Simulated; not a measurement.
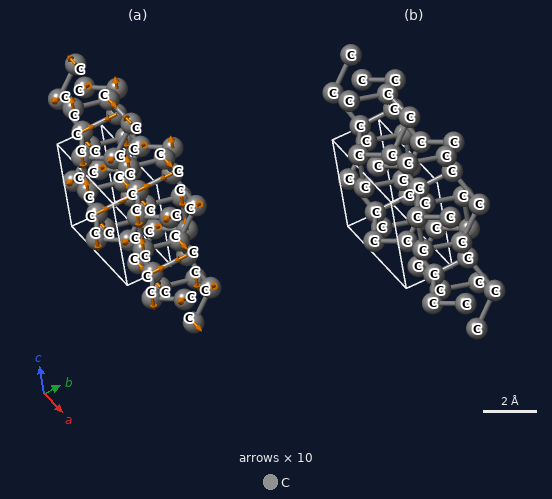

The structure of a crystal of C (a generated structure, set up in Ia-3) (coarse preliminary run) before (left) and after (right) a relaxation, at one scale. The orange arrows give the displacements (the part carried along by the change of the cell is left out), 10 times their true length.

Style: ball-and-stick. Shown: the cell of the calculation, repeated 2 × 1 × 2 with one cell outlined, slightly off an axis.

These are results of an electronic-structure code, DFT PBE, scalar-relativistic, plane waves, PAW, not measurements.

The input:
```yaml
crystal:
  lattice:
    - [-2.12580339, 2.12580339, 2.12580339]
    - [2.12580339, -2.12580339, 2.12580339]
    - [2.12580339, 2.12580339, -2.12580339]
  atoms:
    - { symbol: C, position: [0.70214999, 0.70214999, 0.70214999] }
    - { symbol: C, position: [0.5, 0.0, 0.79785001] }
    - { symbol: C, position: [0.79785001, 0.5, 0.0] }
    - { symbol: C, position: [0.0, 0.79785001, 0.5] }
    - { symbol: C, position: [0.29785001, 0.29785001, 0.29785001] }
    - { symbol: C, position: [0.5, 0.0, 0.20214999] }
    - { symbol: C, position: [0.20214999, 0.5, 0.0] }
    - { symbol: C, position: [0.0, 0.20214999, 0.5] }
basis:
  ecutwfc: 420
kpoints:
  mp_grid: { grid: [6, 6, 6] }
hamiltonian:
  xc: pbe
scf:
  occupations: { method: gaussian, width: 0.1 }
  lower_state_search: "off"
output:
  forces: true
  stress: true
  eigenvalues: true
relax:
  adjacent_minimum: "off"
  f_tol: 0.04
  max_steps: 70
  cell: { stress_tol: 0.4 }
```

Command:
```bash
dft run input.yaml --threads 1 --pin off --max-ram 2048MiB --backend cpu --events-out ev --progress --plain --runs-dir out
```

**What changed between the two?**

The largest moves relative to the cell, 0.056 Å, are those of 8 atoms (C1, C2, C3, C4 and others). C1 goes along [−1 −1 −1]. The drawn cell changes as follows: a = b = c 3.682 → 3.876 Å (+5.3 %); the volume changes by +16.7 %. Among the contacts that change: C1–C2 1.530 → 1.631 Å, C1–C5 1.489 → 1.455 Å. Among the angles between lasting bonds that change: C1–C5–C6 98.8° → 101.4°. The space group stays Ia-3 (No. 206). After 5 accepted moves (7 points after the start) the energy has fallen by 225 meV per atom. The largest force component goes from 1.4 to 0.00088 eV/Å. Pressure: 72.14 GPa at the start and 0.06 GPa at the end. The SCF was repeated twice at an unchanged geometry on a basis and grid sized afresh for the cell, which shifted the energy by 9.5 meV per atom at most.

Time and hardware: the PBE cell relaxation behind this (8 atoms in its input) took 7.7 s on one thread of Arm Neoverse V2, with a peak memory of 0.29 GiB. The host was shared, so the time is rough. The program was a development build.
